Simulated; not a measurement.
**Run report: HfC, geometry relaxation**

System: HfC (slab, 4 atoms in the cell).
Method: DFT, PBEsol, all-electron LAPW, scalar-relativistic, no spin polarisation.

It belongs to a series of runs on one base structure; here: atoms relaxed, LAPW. Figures and captions count atoms from 1; the log counts them from 0 in places.

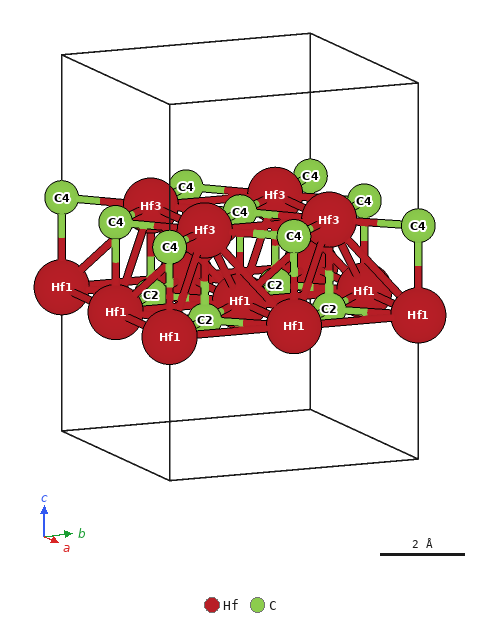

The input geometry (ball-and-stick view of the 2 × 2 repeat of the cell, with the vacuum cut short, seen slightly off an axis; atoms are numbered from 1 in the order of the input).

## Input
```yaml
crystal:
  lattice:
    - [3.2578741457, 0.0, 0.0]
    - [0.0, 3.2578741457, 0.0]
    - [0.0, 0.0, 18.3037]
  atoms:
    - { symbol: Hf, position: [0.0, 0.0, 0.4406036982] }
    - { symbol: C, position: [0.5, 0.5, 0.4392017392] }
    - { symbol: Hf, position: [0.5, 0.5, 0.5593963004] }
    - { symbol: C, position: [0.0, 0.0, 0.5607982622] }
kpoints:
  mp_grid: { grid: [11, 11, 1] }
scf:
  occupations: { method: fermi_dirac, width: 0.08 }
hamiltonian:
  xc: pbesol
  pseudopotentials: { kind: all_electron, lapw: { basis_error: 0.001 } }
output:
  forces: true
  stress: true
  eigenvalues: true
relax:
  f_tol: 0.01
  max_steps: 12
efield:
  axis: 3
  amplitude: 0
  dipole_correction: true
```

Launch command:
```bash
dft run input.yaml --threads 1 --pin off --max-ram 3584MiB --backend cpu --events-out ev --progress --plain --runs-dir out
```

## Log
```
The last accepted step is kept in [file] (removed where the run ends without a failure and the disk answers)
LAPW: plane waves up to 9.793 Å⁻¹, error target 1.0e-3 eV per atom; small_component_spin mean_spin; C in spheres of 0.863 Å, 6 of its electrons in bands, Dirac shells []; Hf in spheres of 1.271 Å, 42 of its electrons in bands, Dirac shells [] (how accurate: hamiltonian.pseudopotentials.lapw.basis_error, Limitations)
Engine: dft, aarch64-unknown-linux-gnu
Pseudopotentials: kind: all_electron
Pseudopotential: Hf, LAPW, valence charge 42, lapw/all_electron/scalar/gaussian/Hf, Koelling and Harmon's equation, gaussian nucleus
Pseudopotential: C, LAPW, valence charge 6, lapw/all_electron/scalar/gaussian/C, Koelling and Harmon's equation, gaussian nucleus
Functional definition: PBEsol
  exchange = pbesol_x
  correlation = pbesol_c
Crystal: 4 atoms, lattice volume = 194.271 Å³
Basis set: ecut = 365.42168843694077 eV, 3033 PW (Γ), exchange–correlation at level 2
Bands: 58, of which v1, the nominal top of the filled ones, is band 48 counted from 1 (47 counted from 0)
Symmetry: 8 space group operations
k-points: 21 of 121
Non-local potential: Hf, projectors of the file, none
Non-local potential: C, projectors of the file, none
Initial density: superposition of atomic densities (neutral atoms: chi_scale 0, normalization atom)
Initial wavefunctions: plane waves of lowest kinetic energy (no species holds an atomic orbital)
Functional: x = pbesol(κ = 0.804, μ = 0.12345679012345678), c = pbesol(β = 0.046)
iter 1 solved again at ethr=2.21e-2 eV; its pass at ethr=1.00e-1 eV (dr2=2.13e1 eV) is discarded
SCF iter   1: F=—  HF=-822326.884905 eV  |F-HF|=—  |Δ(HF+E_count)|=         —  Δρ=7.42e-2  dr2=2.13e1  ethr=2.21e-2  p=-0.000 e·Å  D=-6.99e-13 V/Å  ΔV_dip=0.00 eV  dr2_dipole=1.42e-16  V_vac-E_F(+/−)=9.57/9.57 eV  ⟨swp⟩=2.0  Hψ=7821  notcnv=0
efield: sawtooth ramp at fractional position 0.9500 (placed from the atoms, in the widest stretch of the axis that holds none; the zero of the levels goes with the place), width 0.1000; the density the first Hamiltonian is built on has a dipole p = -0.000 e·Å; the dipole correction subtracts the counter field D = -5.48e-13 V/Å, which shifts the + side's vacuum level by +0.00 eV against the − side's; the planar-averaged density in the ramp window peaks in size at 1.8e-6 e/Å³
preconditioner: auto → Resta (q_TF=auto, 2.426 Å⁻¹)  ε∞=2.3  [insulator: Δε(μ)=0.586 eV  Ē_g=17.740 eV  σ=0.080 eV  W_gap=0.55  n_scr=50 (ndim 8)  ℏωp=19.9 eV  f_vac=0.670  D(μ)=0.12/eV (n_scr^D=0)  ε∞_Penn≈2.3  vacuum switching on, ρ_ref=2.3e-2 e/Å³]
iter 2 solved again at ethr=1.55e-3 eV; its pass at ethr=2.21e-2 eV (dr2=1.48e0 eV) is discarded
SCF iter   2: F=—  HF=-822321.154787 eV  |F-HF|=—  |Δ(HF+E_count)|=    5.73e0  Δρ=2.64e-2  dr2=1.48e0  ethr=1.55e-3  p=0.000 e·Å  D=2.37e-8 V/Å  ΔV_dip=-0.00 eV  dr2_dipole=9.67e-14  V_vac-E_F(+/−)=4.69/4.69 eV  ⟨swp⟩=2.0  Hψ=6274  notcnv=0
preconditioner: auto → LDOS  [insulator: Δε(μ)=0.204 eV  Ē_g=18.402 eV  σ=0.080 eV  W_gap=0.50  n_scr=50 (ndim 8)  ℏωp=19.9 eV  f_vac=0.683  D(μ)=0.69/eV (n_scr^D=4)  ε∞_Penn≈2.2  β→1.0]
SCF iter   3: F=—  HF=-822320.405003 eV  |F-HF|=—  |Δ(HF+E_count)|=   7.50e-1  Δρ=6.76e-3  dr2=1.05e-1  ethr=1.55e-3  p=-0.000 e·Å  D=-2.21e-7 V/Å  ΔV_dip=0.00 eV  dr2_dipole=3.90e-12  V_vac-E_F(+/−)=3.46/3.46 eV  ⟨swp⟩=3.0  Hψ=3930  notcnv=0
SCF iter   4: F=—  HF=-822320.394636 eV  |F-HF|=—  |Δ(HF+E_count)|=         —  Δρ=2.56e-3  dr2=2.17e-2  ethr=1.09e-4  p=0.000 e·Å  D=2.05e-7 V/Å  ΔV_dip=-0.00 eV  dr2_dipole=1.90e-12  V_vac-E_F(+/−)=3.40/3.40 eV  ⟨swp⟩=3.0  Hψ=3874  notcnv=0
the basis was enlarged: its passes take 622.0 KiB over the memory plan, 1 of 1 planned eigensolver slots
SCF iter   5: F=—  HF=-822320.318124 eV  |F-HF|=—  |Δ(HF+E_count)|=   7.65e-2  Δρ=1.11e-3  dr2=1.35e-3  ethr=2.26e-5  p=-0.000 e·Å  D=-1.59e-6 V/Å  ΔV_dip=0.00 eV  dr2_dipole=2.76e-10  V_vac-E_F(+/−)=3.21/3.21 eV  ⟨swp⟩=3.0  Hψ=3752  notcnv=0
SCF iter   6: F=—  HF=-822320.318662 eV  |F-HF|=—  |Δ(HF+E_count)|=   5.38e-4  Δρ=3.68e-4  dr2=3.25e-4  ethr=1.41e-6  p=0.000 e·Å  D=1.21e-6 V/Å  ΔV_dip=-0.00 eV  dr2_dipole=7.94e-11  V_vac-E_F(+/−)=3.20/3.20 eV  ⟨swp⟩=3.0  Hψ=3645  notcnv=0
SCF iter   7: F=—  HF=-822320.318666 eV  |F-HF|=—  |Δ(HF+E_count)|=   3.74e-6  Δρ=1.11e-4  dr2=2.71e-5  ethr=3.39e-7  p=-0.000 e·Å  D=-2.52e-7 V/Å  ΔV_dip=0.00 eV  dr2_dipole=4.31e-12  V_vac-E_F(+/−)=3.21/3.21 eV  ⟨swp⟩=3.0  Hψ=3684  notcnv=0
iter 8 did not close the SCF: its close was put off until two iterations running show no level that it waits for move by more than its bar (scf_convergence_deferred on its scf_iter line)
SCF iter   8: F=-822320.318685 eV  HF=-822320.318683 eV  |F-HF|=1.31e-6  |Δ(HF+E_count)|=   1.76e-5  Δρ=2.62e-5  dr2=1.16e-6  ethr=2.82e-8  p=0.000 e·Å  D=1.78e-7 V/Å  ΔV_dip=-0.00 eV  dr2_dipole=1.86e-12  V_vac-E_F(+/−)=3.21/3.21 eV  ⟨swp⟩=3.0  Hψ=3687  notcnv=0
SCF iter   9: F=-822320.318685 eV  HF=-822320.318685 eV  |F-HF|=4.60e-8  |Δ(HF+E_count)|=   1.61e-6  Δρ=4.80e-6  dr2=5.67e-8  ethr=1.21e-9  p=-0.000 e·Å  D=-2.90e-7 V/Å  ΔV_dip=0.00 eV  dr2_dipole=4.48e-12  V_vac-E_F(+/−)=3.21/3.21 eV  ⟨swp⟩=3.0  Hψ=3687  notcnv=0
SCF 1 converged in 9 iterations: F = -822320.318685 eV  dr2 = 5.67e-8
relax step   1: F+E_penalty+E_count = -822320.31868491 eV  Δ(F+E_penalty+E_count) = +0.000e0 eV  max|allowed force component| = 6.389e-3 eV/Å  Δτ_max = 0.0000 Å  (9 SCF iters, dr2 threshold 2.50e-6 eV, accepted)
Initial density: handed on by an earlier stage of this run
Initial wavefunctions: those handed on with the density
iter 1 solved again at ethr=5.92e-11 eV; its pass at ethr=1.00e-1 eV (dr2=5.69e-8 eV) is discarded
SCF iter   1: F=—  HF=-822320.318685 eV  |F-HF|=—  |Δ(HF+E_count)|=         —  Δρ=4.72e-6  dr2=5.71e-8  ethr=5.92e-11  p=-0.000 e·Å  D=-2.90e-7 V/Å  ΔV_dip=0.00 eV  dr2_dipole=4.48e-12  V_vac-E_F(+/−)=3.21/3.21 eV  ⟨swp⟩=2.0  Hψ=4968  notcnv=0
efield: sawtooth ramp at fractional position 0.9500 (handed on by an earlier solve), width 0.1000; the density the first Hamiltonian is built on has a dipole p = -0.000 e·Å; the dipole correction subtracts the counter field D = -2.90e-7 V/Å, which shifts the + side's vacuum level by +0.00 eV against the − side's; the planar-averaged density in the ramp window peaks in size at 2.4e-7 e/Å³
preconditioner: auto → LDOS  [metal: Δε(μ)=0.114 eV  Ē_g=17.485 eV  σ=0.080 eV  W_gap=0.33  n_scr=50 (ndim 8)  ℏωp=19.9 eV  f_vac=0.698  D(μ)=0.66/eV (n_scr^D=4)  β→1.0]
SCF iter   2: F=-822320.318685 eV  HF=-822320.318685 eV  |F-HF|=2.46e-8  |Δ(HF+E_count)|=   1.25e-7  Δρ=2.22e-6  dr2=2.87e-8  ethr=5.92e-11  p=0.000 e·Å  D=4.68e-7 V/Å  ΔV_dip=-0.00 eV  dr2_dipole=1.36e-11  V_vac-E_F(+/−)=3.21/3.21 eV  ⟨swp⟩=3.0  Hψ=3685  notcnv=0
SCF 2 converged in 2 iterations: F = -822320.318685 eV  dr2 = 2.87e-8
relax step   2: F+E_penalty+E_count = -822320.31868491 eV  Δ(F+E_penalty+E_count) = -3.143e-9 eV  max|allowed force component| = 6.912e-3 eV/Å  Δτ_max = 0.0000 Å  (2 SCF iters, accepted)
```

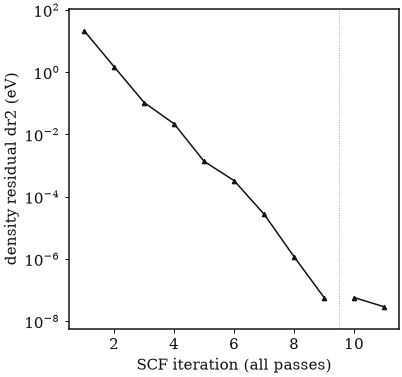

Convergence of the self-consistent field: density residual dr2 against the SCF iteration. The dotted lines part the SCF passes of the relaxation: geometry steps, rejected trials and re-solves on a re-selected basis. The passes take 9 and 2 iterations.

```
SCF converged after 2 iterations
Free energy (F): -822320.318685 eV
Harris-Foulkes:  -822320.318685 eV  (|F-HF|=2.46e-8)
Internal energy: -822320.304996 eV  (E = F + TS)
E sigma→0 (E₀):  -822320.311841 eV
Entropy (-TS):   -0.013689 eV (-3.422 meV/atom)
Fermi energy:    2.993778 eV
Dipole field:    D = 0.000000 V/Å  (p = 0.000001 e·Å, saw-weighted, corrected)
Work function:   Φ+ = 3.2086 eV   Φ− = 3.2086 eV
Levels:          The Fermi level and band energies are counted from a zero that moves with the ramp; work functions are not
--- Per-component energies (eV) ---
  E_band       = -10252.953228
  E_kinetic    = 914655.278755
  E_xc         = -16865.812435
  E_efield     = 0.000000  (sawtooth field / dipole correction)
  E_electrostatic = -1720109.771316  (all electrons and nuclei)
  E_smearing   = -0.013689  (= −TS)
  E_closure    = 0.000000  (closes the sum)
  E_atoms      = -822284.010476  (free atoms, spherical and without spin; not in F)
  Σ components = -822320.318685   (vs F -822320.318685, Δ=0.00e0)
  Basis errors (estimates in eV, not in F): energy 4.9e-4 per atom: plane waves 4.5e-4 (2.8e-4 summed), levels above the bands 2.9e-28, relativity 2.3e-8, radial functions 3.9e-5, core shells 1.0e-6; eigenvalues (radial functions only) 6.3e-7; not estimated: angular momenta, meshes, grids; target (lapw.basis_error) 1.0e-3; muffin-tin radii C 0.863 Å, Hf 1.271 Å
--- Forces (eV/Å), atoms counted from 1 ---
  atom   1  Hf    -0.00000000     0.00000000     0.00179148
  atom   2  C      0.00000000     0.00000000    -0.00690325
  atom   3  Hf    -0.00000000     0.00000000    -0.00180185
  atom   4  C     -0.00000000     0.00000000     0.00691128
  max |Σ_I F_I| component: 2.34e-6 eV/Å
--- Stress (GPa, compression-positive) ---
       -2.984420       0.000000      -0.000000
        0.000000      -2.984420       0.000000
       -0.000000       0.000000       0.009939
  P = ⅓ Tr σ = -1.9863 GPa (-19.863 kbar)
--- Band table (eV; the first three rows and the last of 21) ---
  k-point 0: bands = ["-369.7313", "-369.7313", "-369.6535", "-369.6535", "-369.6535", "-369.6535", "-260.2366", "-260.2366", "-197.7936", "-197.7936", "-197.7909", "-197.7909", "-197.7909", "-197.7909", "-197.7273", "-197.7273", "-197.7106", "-197.7106", "-58.5399", "-58.4956", "-27.6749", "-27.2844", "-27.0981", "-27.0981", "-26.9186", "-26.9186", "-8.7026", "-8.5739", "-8.5095", "-8.5095", "-8.5079", "-8.4919", "-8.4919", "-8.4743", "-8.4683", "-8.4340", "-8.4098", "-8.4098", "-8.4077", "-8.3992", "-8.3992", "-7.3854", "0.4056", "0.5937", "1.3593", "2.7100", "2.7100", "3.3168", "3.5545", "3.5545", "3.7004", "5.7062", "5.8137", "5.8137", "6.1797", "6.4511", "7.5868", "7.6052"]
  k-point 1: bands = ["-369.7313", "-369.7313", "-369.6535", "-369.6535", "-369.6535", "-369.6535", "-260.2366", "-260.2366", "-197.7936", "-197.7936", "-197.7909", "-197.7909", "-197.7909", "-197.7909", "-197.7273", "-197.7273", "-197.7106", "-197.7106", "-58.5378", "-58.4953", "-27.6690", "-27.3080", "-27.1072", "-27.0905", "-26.9497", "-26.9181", "-8.6523", "-8.5752", "-8.5084", "-8.5066", "-8.5062", "-8.4962", "-8.4921", "-8.4736", "-8.4679", "-8.4351", "-8.4141", "-8.4067", "-8.4064", "-8.3970", "-8.3163", "-7.2553", "0.2812", "0.5400", "1.0960", "2.3962", "2.4764", "2.9643", "3.0781", "3.7777", "4.2243", "5.4700", "5.7357", "5.9971", "6.2999", "7.1594", "7.7038", "7.7564"]
  k-point 2: bands = ["-369.7313", "-369.7313", "-369.6535", "-369.6535", "-369.6535", "-369.6535", "-260.2366", "-260.2366", "-197.7936", "-197.7936", "-197.7909", "-197.7909", "-197.7909", "-197.7909", "-197.7273", "-197.7273", "-197.7106", "-197.7106", "-58.5320", "-58.4947", "-27.6546", "-27.3750", "-27.1282", "-27.0693", "-27.0297", "-26.9178", "-8.6046", "-8.5791", "-8.5061", "-8.5036", "-8.5019", "-8.5002", "-8.4927", "-8.4713", "-8.4670", "-8.4380", "-8.4239", "-8.4159", "-8.3972", "-8.3906", "-7.9658", "-6.8946", "-0.3081", "0.3480", "0.8705", "1.3940", "1.6973", "1.9687", "3.8837", "4.0372", "5.0428", "5.1331", "5.7885", "6.3610", "6.6476", "8.0208", "8.0282", "8.1172"]
  k-point 20: bands = ["-369.7313", "-369.7313", "-369.6535", "-369.6535", "-369.6535", "-369.6535", "-260.2366", "-260.2366", "-197.7936", "-197.7936", "-197.7909", "-197.7909", "-197.7909", "-197.7909", "-197.7273", "-197.7273", "-197.7106", "-197.7106", "-58.4887", "-58.4878", "-27.4834", "-27.4608", "-27.4137", "-27.3890", "-27.1878", "-27.1847", "-8.5379", "-8.5363", "-8.5243", "-8.5205", "-8.5103", "-8.5077", "-8.4770", "-8.4761", "-8.4580", "-8.4572", "-8.3947", "-8.3919", "-8.3873", "-8.3845", "-6.8743", "-6.8539", "-0.0250", "0.1597", "1.3701", "1.7481", "1.8168", "1.9845", "3.0787", "3.1942", "7.2197", "7.2253", "7.6644", "7.7882", "9.4841", "9.5528", "9.9673", "10.2606"]
--- Relaxed structure (2 steps of the walk, 2 accepted, 0 SCFs on fresh bases) ---
  F+E_penalty+E_count = -822320.31868491 eV   max|allowed force component| = 6.912e-3 eV/Å
  atoms:
    - { symbol: Hf, position: [0.0, 0.0, 0.4406036982] }
    - { symbol: C, position: [0.5000000000000001, 0.5000000000000001, 0.4392017392] }
    - { symbol: Hf, position: [0.5000000000000001, 0.5000000000000001, 0.5593963004] }
    - { symbol: C, position: [0.0, 0.0, 0.5607982622] }
```

## Trajectory as extended XYZ (Å, eV, eV/Å), 2 frames, from step=1 to step=2
```
4
Lattice="3.2579 0.0000 0.0000 0.0000 3.2579 0.0000 0.0000 0.0000 18.3037" Properties=species:S:1:pos:R:3:forces:R:3 step=1 energy=-822320.31868
Hf    0.0000    0.0000    8.0647    0.0000   0.0000   0.0023
C     1.6289    1.6289    8.0390    0.0000   0.0000  -0.0064
Hf    1.6289    1.6289   10.2390    0.0000   0.0000  -0.0023
C     0.0000    0.0000   10.2647    0.0000   0.0000   0.0064
4
Lattice="3.2579 0.0000 0.0000 0.0000 3.2579 0.0000 0.0000 0.0000 18.3037" Properties=species:S:1:pos:R:3:forces:R:3 step=2 energy=-822320.31868
Hf    0.0000    0.0000    8.0647    0.0000   0.0000   0.0018
C     1.6289    1.6289    8.0390    0.0000   0.0000  -0.0069
Hf    1.6289    1.6289   10.2390    0.0000   0.0000  -0.0018
C     0.0000    0.0000   10.2647    0.0000   0.0000   0.0069
```

## Results in brief

| quantity | value |
| --- | --- |
| outcome | converged |
| electrons in bands | 96 |
| free energy | −822320.3187 eV |
| Fermi energy | 2.994 eV |
| final volume | 194.27 Å³ |
| largest force (length of the vector) at the end | 0.007 eV/Å |
| hardware | 1 thread of Arm Neoverse V2, 24 GiB of memory available, shared host |
| wall time | 3.5 min |
| peak memory | 0.71 GiB |

Spin–orbit coupling is left out, which matters for Hf.
